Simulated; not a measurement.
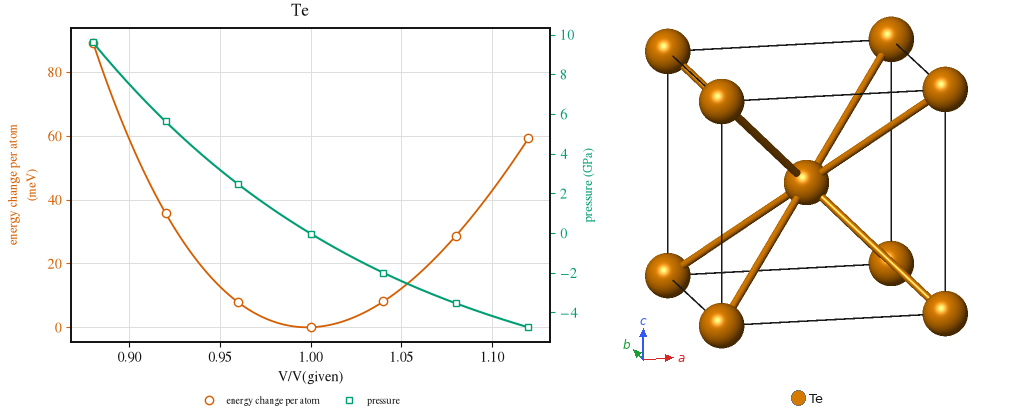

Figure. Energy change per atom and pressure against V/V(given) for Te, space group Im-3m (No. 229). The conventional cell is drawn beside the plot.

V(given) is 28.52 Å³/atom.

A third-order Birch–Murnaghan fit gives V0 = 28.47 Å³/atom, B0 = 56 GPa and B′ = 4.9. The energy change per atom is 89.22 meV at V/V(given) 0.88 and 59.20 meV at 1.12; the lowest computed point is at V/V(given) 1.00 (0.00 meV), and no other minimum shows. The pressure falls from 9.60 GPa at V/V(given) 0.88 to −4.75 GPa at 1.12, and changes sign near 1.00.

How it was computed, with an electronic-structure code: plane-wave DFT, scalar-relativistic PAW made under PBE with cores redone for the functional, no dispersion; the given relaxed cell is scaled uniformly, energy at zero smearing counts from the unscaled cell, pressure at the given Fermi-Dirac smearing is positive in compression. Level: PBE, no spin polarisation.

```csv
setting,value
wave cutoff,420 eV
smearing width,0.1 eV
k mesh,13×13×13
```

Cell as given: a = 3.334 Å, b = 3.334 Å, c = 3.334 Å, α = 109.47°, β = 109.47°, γ = 109.47°; 1 atom.

Run times: 7 timed runs behind this (PBE equation of state) needed 2.5 to 3.7 s of wall time each (median 2.7 s), on one thread of Intel Xeon Platinum 8259CL (Skylake/Cascade Lake). The hosts were shared, so the times are rough. The program was a development build.
